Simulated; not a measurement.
Run report: NiGe$_{3}$, single-point calculation (part 3 of 3)

The same run, continued: NiGe$_{3}$ (Fm-3m, 4 atoms in the cell); DFT r2SCAN, scalar-relativistic, plane waves, PAW, spin-polarised; cutoff 500 eV, 12×12×12 k-mesh, Gaussian smearing of 0.1 eV, collinear spins. The structure was built on a prototype by a generator; it need not be a known phase. It belongs to a series of runs on one base structure; here: large parallel starting moments.

```
this state was not tested for a lower state beside it, because the mixer in use, unlike msr1, does not test its closes by its own steps (another_mixer; see scf.mixing.algorithm and scf.lower_state_search)
SCF converged after 30 iterations
Magnetization: 0.0000 μB (30.0000 up, 30.0000 down)
Absolute magnetization: 0.0001 μB (∫|ρ↑−ρ↓|, with the PAW one-centre terms)
Spin contamination: 0.0000 ħ² per cell (⟨S²⟩ above its minimum at these occupations)
Per-site moments (μB) at R_I (Å): [(-1.3860527555143023e-6, 1.126374547924408), (-1.386052755553342e-6, 1.1263745479244078), (1.846788708444763e-6, 1.1263745479244078), (4.323069549670847e-5, 1.126374547924408)]
Free energy (F): -18752.000668 eV
Harris-Foulkes:  -18752.000668 eV  (|F-HF|=8.22e-10)
Internal energy: -18751.989099 eV  (E = F + TS)
E sigma→0 (E₀):  -18751.994884 eV
Entropy (-TS):   -0.011569 eV (-2.892 meV/atom)
Fermi energy:    13.450573 eV
--- Per-component energies (eV) ---
  E_band       = -657.672568
  E_kinetic    = 617.010752
  E_local      = -10071.712225  (includes V_loc(G=0)·N_el)
  E_nonlocal   = 1901.377907
  E_hartree    = 4365.584846
  E_xc         = -285.831158
  E_vxc        = -321.294231  (∫ρ·V_xc dr)
  E_paw        = -7745.305270  (= ΣΔE_a)
  E_vpaw       = -1534.907934  (= ΣTr[D̂ρ^β])
  E_aug_tail   = 0.000278  (compensation charges beyond the density's cutoff)
  E_vtau       = 20.685365  (kinetic-family band-sum trace: ∫τ·v_τ [+ j·A + Jᵃ·Aᵃ] dr)
  E_ewald      = -7529.556864
  E_core_change = -3.557366  (= ΣΔE_core)
  E_smearing   = -0.011569  (= −TS)
  E_closure    = 0.000000  (closes the sum)
  Σ components = -18752.000668   (vs F -18752.000668, Δ=0.00e0)
--- Forces (eV/Å), atoms counted from 1 ---
  atom   1  Ge     0.00000000    -0.00000000     0.00000000
  atom   2  Ge    -0.00000000    -0.00000000     0.00000000
  atom   3  Ge     0.00000000    -0.00000000    -0.00000000
  atom   4  Ni    -0.00000000     0.00000000    -0.00000000
  max |Σ_I F_I| component: 2.78e-17 eV/Å
--- Stress (GPa, compression-positive) ---
        1.646828       0.000000       0.000000
        0.000000       1.646828       0.000000
        0.000000       0.000000       1.646828
  P = ⅓ Tr σ = 1.6468 GPa (16.468 kbar)
--- Band table (eV; the first three rows and the last of 144) ---
  k-point 0 ↑: bands = ["-93.0363", "-51.9863", "-51.9863", "-51.9863", "-12.2108", "-12.2108", "-12.2108", "-12.1938", "-12.1938", "-12.0135", "-12.0135", "-12.0135", "-11.9961", "-11.9961", "-11.9410", "-11.9410", "-11.9410", "-11.9277", "-11.9277", "-0.9097", "8.3122", "9.8615", "9.8615", "9.8615", "10.4460", "11.6352", "11.6352", "11.9267", "11.9267", "11.9267", "14.0672", "14.0672", "14.0672", "15.5213", "15.5213", "15.5213", "19.1400", "19.9159"]
  k-point 1 ↑: bands = ["-93.0362", "-51.9863", "-51.9863", "-51.9863", "-12.2117", "-12.2117", "-12.2111", "-12.1925", "-12.1925", "-12.0123", "-12.0123", "-12.0105", "-11.9953", "-11.9953", "-11.9437", "-11.9418", "-11.9418", "-11.9287", "-11.9287", "-0.8291", "7.8314", "9.6425", "9.8250", "9.8250", "10.4019", "11.3923", "11.3923", "12.2214", "12.2214", "12.5380", "14.0063", "14.0110", "14.0110", "15.4930", "15.4930", "15.6981", "19.6290", "20.2868"]
  k-point 2 ↑: bands = ["-93.0362", "-51.9863", "-51.9863", "-51.9863", "-12.2141", "-12.2141", "-12.2114", "-12.1891", "-12.1891", "-12.0090", "-12.0090", "-12.0027", "-11.9933", "-11.9933", "-11.9516", "-11.9445", "-11.9445", "-11.9314", "-11.9314", "-0.5883", "6.7812", "8.9315", "9.7161", "9.7161", "11.1417", "11.1812", "11.1812", "12.5104", "12.5626", "12.5626", "13.7471", "13.7471", "14.4919", "15.6750", "15.6750", "16.4325", "20.8481", "21.2505"]
  k-point 71 ↓: bands = ["-93.0362", "-51.9863", "-51.9863", "-51.9863", "-12.2270", "-12.2162", "-12.2162", "-12.1754", "-12.1668", "-12.0031", "-12.0015", "-12.0015", "-11.9914", "-11.9751", "-11.9591", "-11.9591", "-11.9494", "-11.9494", "-11.9281", "3.1791", "3.5810", "3.5810", "6.6244", "10.7836", "10.7836", "11.6566", "11.6618", "12.0443", "13.2657", "13.3345", "13.3345", "14.9241", "18.0344", "19.1309", "19.6656", "19.6656", "22.8867", "23.0169"]
--- Löwdin populations: 4 sites ---
  site symbol       q [e]    m [muB]
     0     Ge     14.1223    -0.0000
     1     Ge     14.1223    -0.0000
     2     Ge     14.0192     0.0000
     3     Ni     17.4709     0.0000
  spilling = 0.004423 (of n_electrons = 60.000000)
```

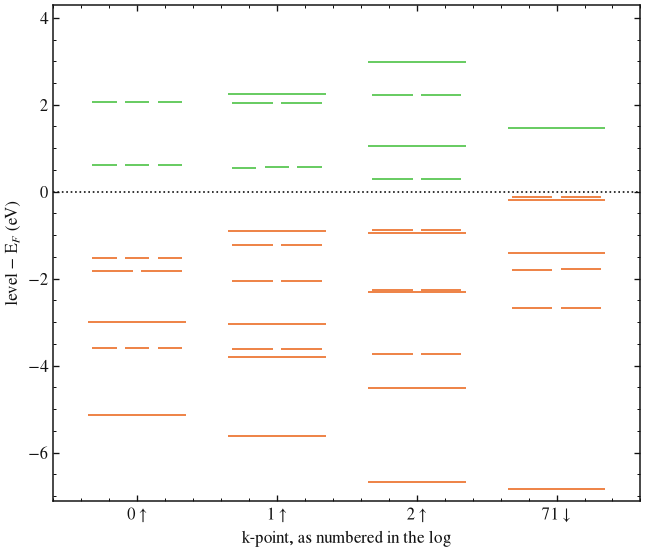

Figure 1. Kohn–Sham levels near the Fermi level (dotted) at the few k-points that the log prints; levels within 0.02 eV of each other stand side by side. The system is metallic on the full mesh.

This output came from the following input.

## The input
```yaml
crystal:
  lattice:
    - [0.0, 3.1530310228, 3.1530310228]
    - [3.1530310228, 0.0, 3.1530310228]
    - [3.1530310228, 3.1530310228, 0.0]
  atoms:
    - { symbol: Ge, position: [0.25, 0.25, 0.25] }
    - { symbol: Ge, position: [0.75, 0.75, 0.75] }
    - { symbol: Ge, position: [0.5, 0.5, 0.5] }
    - { symbol: Ni, position: [0.0, 0.0, 0.0], spin: 2.5 }
basis:
  ecutwfc: 500
kpoints:
  mp_grid: { grid: [12, 12, 12] }
hamiltonian:
  xc: r2scan
scf:
  occupations: { method: gaussian, width: 0.1 }
  lower_state_search: "off"
output:
  forces: true
  stress: true
  eigenvalues: true
  populations: true
magnetization:
  spin_polarized: true
```

Launch command:
```bash
dft run input.yaml --threads 1 --pin off --max-ram 2560MiB --backend cpu --events-out ev --progress --plain --runs-dir out
```

## Key numbers

```tsv
quantity	value
outcome	converged
space group (tolerance 0.01 Å)	Fm-3m (225)
electrons treated	60
free energy	−18752.0007 eV
Fermi energy	13.451 eV
gap on the k-point mesh	none (metallic)
net moment of the cell	0.00 μB
integrated absolute moment	0.00 μB
pressure	1.65 GPa
largest force (length of the vector)	under 0.001 eV/Å
hardware	1 thread of Arm Neoverse V1, 24 GiB of memory available, shared host
wall time	2.9 min
peak memory	0.77 GiB
```

## Remarks

The electronic state found may not be the lowest one. The program warns: starting moments were lost or changed; no lower state was ruled out.
